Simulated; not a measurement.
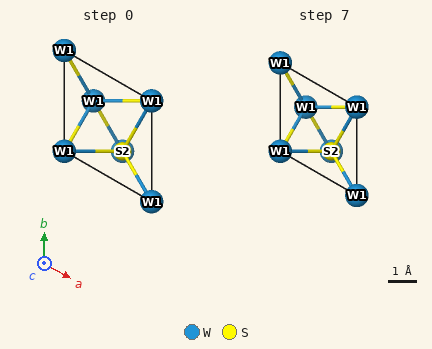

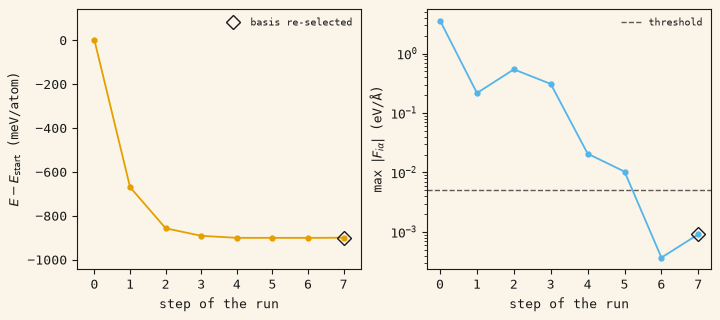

First and last geometry of a relaxation of solid WS₂ (built on the 3R (MoS2) bulk type), with the history of the run. A ball-and-stick model of the conventional cell (3 times the calculation's cell), seen along the c axis. Lengths and directions refer to the drawn axes.

Computed with DFT, PBE-D3(BJ), plane waves, PAW. (plane-wave cutoff 420 eV; k-point mesh 8 × 8 × 8; occupations fermi dirac; smearing width 0.02 eV; no spin polarisation; cell and atoms relaxed; force threshold 0.005 eV/Å)

**Read the history and describe the run.**

It converged. The largest moves relative to the cell, 0.079 Å, are those of S atoms. W stays in place. The drawn cell changes as follows: a = b 3.601 → 3.158 Å (−12.3 %), c 19.301 → 18.125 Å (−6.1 %); the volume changes by −27.8 %. Near-neighbour distances that change, for instance: W–W 3.601 → 3.158 Å, S–W 2.723 → 2.408 Å. The space group stays R3m (No. 160). Over 6 accepted moves (7 points after the start) the energy falls by 899 meV per atom. Largest force component: 3.6 eV/Å at the start, 0.00091 eV/Å at the end. The pressure goes from −28.69 to −0.01 GPa. The SCF was repeated once at an unchanged geometry on a basis and grid sized afresh for the cell, which shifted the energy by 0.6 meV per atom at most. The run took 14 s on 4 threads of Intel(R) Xeon(R) 6975P-C (Granite Rapids), with other jobs on the host, peak memory 0.53 GiB.

```csv
step,"E − E(0), meV/atom","largest force component, eV/Å","pressure, GPa","volume, Å³/atom",note
0,0.00,3.5873,-28.69,24.088,
1,-669.14,0.2167,-14.20,21.106,
2,-856.40,0.5422,-4.07,18.960,
3,-890.66,0.3082,2.20,16.680,
4,-899.89,0.0207,-0.49,17.492,
5,-900.02,0.0103,0.04,17.396,
6,-900.02,0.0004,0.00,17.388,
7,-899.46,0.0009,-0.01,17.388,"same geometry, new basis"
```
